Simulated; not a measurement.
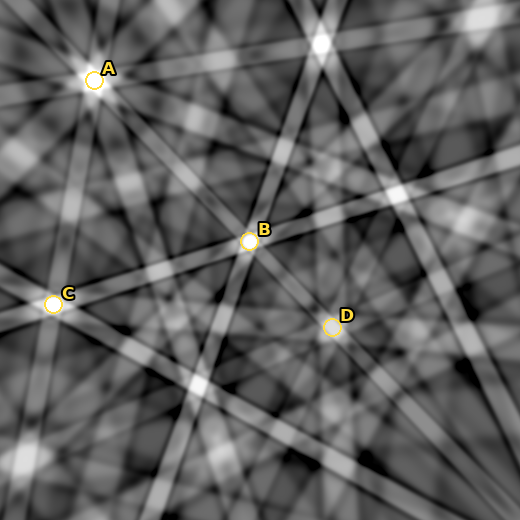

Simulated Kikuchi (electron backscatter) pattern at 10 kV: kinematic bands of width 2θ(Bragg) in gnomonic projection, seen from the camera side; the frame spans ±37° from its centre. Crystal: Eu, space group P6_3/mmc (No. 194), a = 3.901 Å, c = 6.290 Å (hexagonal axes). Structure: the input geometry of an electronic-structure calculation (not necessarily at equilibrium); the starting structure was generated, so it need not be a known form of this composition.

Pole A is [001] and pole B is [101].

Index the poles C and D.

C is [0-11], 31.8° from A and 30.6° from B. D is [201], 51.1° from A and 19.3° from B.

Which band joins B and C, and how wide is it?

It comes from the planes common to both zones. The strongest order is 1 -1 -1 with d = 2.976 Å, so the band is 2θ = 2.3° wide (λ = 0.1220 Å).

The run behind this (2 atoms in its input, 3 SCF iterations) took 3 min (wall time) on 4 threads (processor not recorded). The program was a development build.
